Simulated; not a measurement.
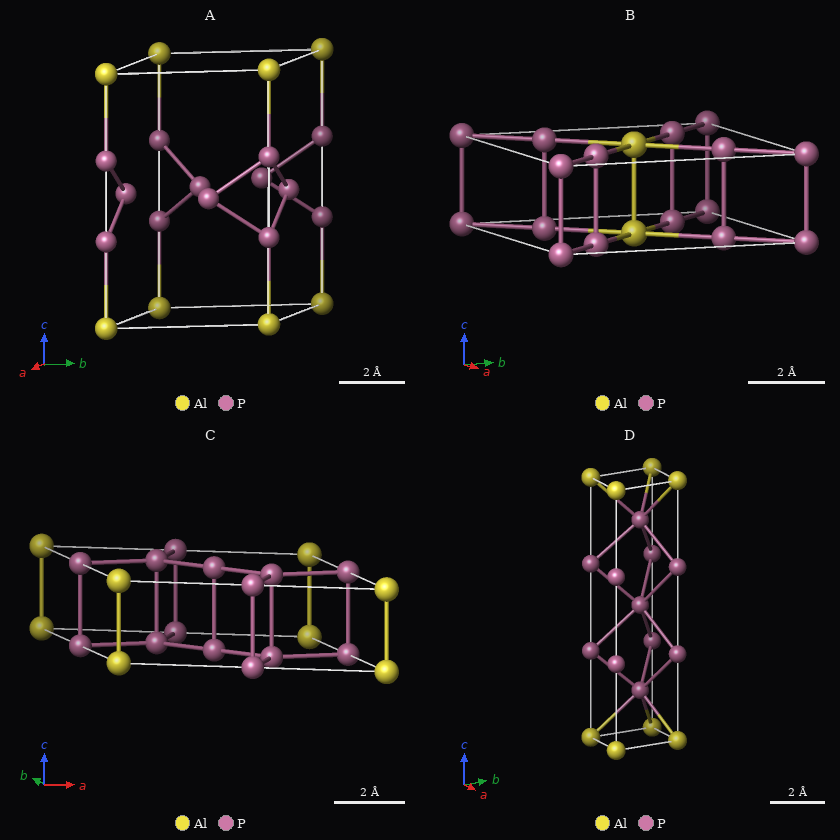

Four structures of AlP5, each relaxed to rest (conventional cells in solid outline, small ones repeated, each panel with its own scale). Method: DFT PBE, scalar-relativistic, plane waves, PAW, without spin polarisation.

Name the structure in each panel.

A: 6 atoms a cell on a primitive hexagonal lattice, P-62m; B: 6 atoms a cell on a primitive tetragonal lattice, P4/mmm; C: 6 atoms a cell on a primitive hexagonal lattice, P6/mmm; D: 6 atoms a cell on a primitive hexagonal lattice, P-6m2.

Which of these is lowest in energy, and how far above it do the others lie?

D, then B (+204 meV/atom), C (+256 meV/atom) and A (+500 meV/atom), energies at zero smearing.

Collect the results in a table.

| panel | structure | E − E(lowest) (meV/atom) | volume (Å³/atom) | gap (eV) |
| --- | --- | --- | --- | --- |
| D | P-6m2 | 0 | 15.5 | metal |
| B | P4/mmm | 204 | 19.3 | metal |
| C | P6/mmm | 256 | 21.6 | metal |
| A | P-62m | 500 | 30.9 | metal |

Some of these may be structure types tried for this composition rather than known phases, and the most stable form need not be among them. Gaps are taken on the k-mesh, the band path or extra points of each run.

Timing: 4 timed runs behind this (PBE cell relaxation; inputs of 6 atoms) needed 2.8 to 19 min of wall time each, on one thread of Intel Xeon at 2.5 GHz (Skylake/Cascade Lake). Launch command: `dft run input.yaml --threads 1 --pin off --max-ram 2560MiB --backend cpu --events-out ev --progress --plain --runs-dir out`. The hosts were shared, and the program was a development build.
